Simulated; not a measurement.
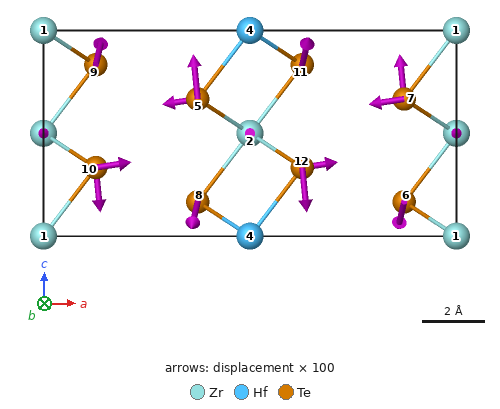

A relaxation of a crystal of HfZr$_{3}$Te$_{8}$ (a generated structure, set up in C2/m) (coarse preliminary run). The starting structure is drawn; purple arrows show the displacements (the part carried along by the change of the cell is left out), magnified 100 times.

The picture is a ball-and-stick view of the conventional cell (2 times the calculation's cell), seen along the b axis. Lengths and directions refer to the drawn axes.

Level of theory: DFT PBE, scalar-relativistic, plane waves, PAW.

Input
```yaml
crystal:
  lattice:
    - [6.71626731, -3.86148392, 0.0]
    - [6.71626731, 3.86148392, 0.0]
    - [0.0, 0.0, 6.68828634]
  atoms:
    - { symbol: Zr, position: [0.0, 0.0, 0.0] }
    - { symbol: Zr, position: [0.25, 0.75, 0.5] }
    - { symbol: Zr, position: [0.75, 0.25, 0.5] }
    - { symbol: Hf, position: [0.5, 0.5, 0.0] }
    - { symbol: Te, position: [0.37340593, 0.37340593, 0.66666667] }
    - { symbol: Te, position: [0.62340593, 0.12340593, 0.16666667] }
    - { symbol: Te, position: [0.87340593, 0.87340593, 0.66666667] }
    - { symbol: Te, position: [0.12340593, 0.62340593, 0.16666667] }
    - { symbol: Te, position: [0.87659407, 0.37659407, 0.83333333] }
    - { symbol: Te, position: [0.12659407, 0.12659407, 0.33333333] }
    - { symbol: Te, position: [0.37659407, 0.87659407, 0.83333333] }
    - { symbol: Te, position: [0.62659407, 0.62659407, 0.33333333] }
basis:
  ecutwfc: 420
kpoints:
  mp_grid: { grid: [4, 4, 4] }
hamiltonian:
  xc: pbe
scf:
  occupations: { method: gaussian, width: 0.1 }
  lower_state_search: "off"
output:
  forces: true
  stress: true
  eigenvalues: true
relax:
  adjacent_minimum: "off"
  f_tol: 0.04
  max_steps: 70
  cell: { stress_tol: 0.4 }
```

Run as
```bash
dft run input.yaml --threads 4 --pin off --max-ram 8192MiB --backend cpu --events-out ev --progress --plain --runs-dir out
```

What did the optimiser do to the structure, and how much energy did it gain?

Answer. The largest moves relative to the cell, 0.017 Å, are those of Te6, Te8, Te9 and Te11. Te9 goes roughly along [0 3 2]. By element the largest moves are Te 0.017 Å, Zr 0.003 Å. Hf stays in place. Cell: a 13.433 → 14.146 Å (+5.3 %), b 7.723 → 7.962 Å (+3.1 %), c 6.688 → 6.870 Å (+2.7 %). Volume +11.5 %. Near-neighbour distances that change, for instance: Zr1–Te10 2.804 → 2.916 Å, Hf4–Te11 2.804 → 2.900 Å. The space group stays C2/m (No. 12). The energy falls by 79.6 meV per atom in 3 accepted moves (5 points after the start). Largest force component: 1.4 eV/Å at the start, 0.023 eV/Å at the end. The pressure goes from 7.97 to −0.07 GPa. The line search rejected the trial step at point 1 of the run, counted from 0. At 1 point the geometry stayed and the basis and grid were re-selected for the new cell (energy shift of 0.5 meV per atom at most each time).

Cost: the PBE cell relaxation behind this (12 atoms in its input) took 3.7 min (wall time) on 4 threads of Intel Xeon at 2.5 GHz (Skylake/Cascade Lake), with a peak memory of 1.7 GiB. The host was shared with other jobs. The program was a development build.
